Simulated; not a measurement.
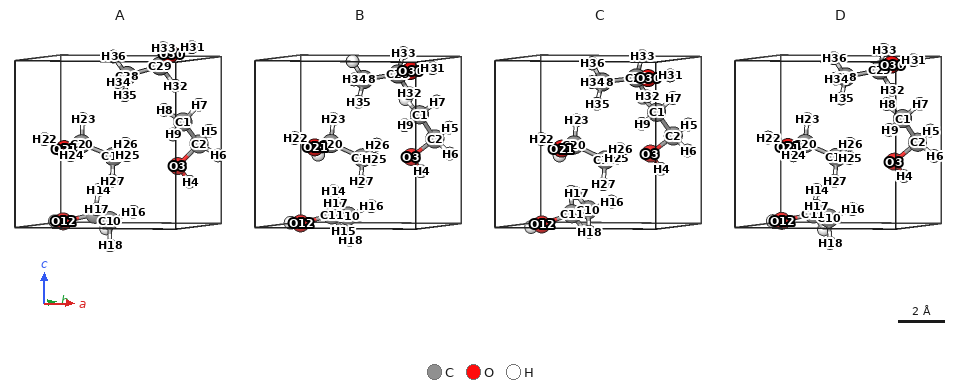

4 geometries from one relaxation of an amorphous cell of composition H$_{6}$C$_{2}$O, in shuffled order. The picture is a ball-and-stick view of the cell of the calculation, seen from a free direction.

The cell holds 4 CH3CH2OH. The run prepares the start of a later molecular dynamics calculation, from a guessed geometry.

These are results of DFT PBE, scalar-relativistic, plane waves, PAW, not measurements. (plane-wave cutoff 420 eV; k-point mesh 1 × 1 × 1; occupations fermi dirac; smearing width 0.05 eV; no spin polarisation; atoms relaxed in a fixed cell; force threshold 0.3 eV/Å; at most 15 steps)

Order the frames from highest to lowest energy.

Answer. C, B, D, A. They are steps 0, 3, 5, 9, at +38.7 meV per atom, +13.0 meV per atom, +6.2 meV per atom relative to the last. The energy falls by 38.7 meV per atom in 8 accepted moves (9 points after the start). The largest force component goes from 0.68 to 0.16 eV/Å. 1 step only repeated the SCF at the same geometry. The forces were under the threshold at step 1 (counted from 0), but the run went on from there. The atom that moves furthest is an H atom (1.28 Å along [0 1 3]). Largest moves by element: H 1.28 Å, O 1.11 Å, C 0.75 Å. The lattice vectors keep their values. Among the contacts that change: C–O 1.427 → 1.455 Å, C–H 1.092 → 1.102 Å. Bond angles that change, for instance: C–C–O 107.1° → 109.8°. Cost: 28 s on 1 thread of Arm Neoverse V1, with other jobs on the host, peak memory 0.4 GiB.

Limits of the set-up: the periodic images lie only 7.3 Å apart, so the values are limited by the cell's size.
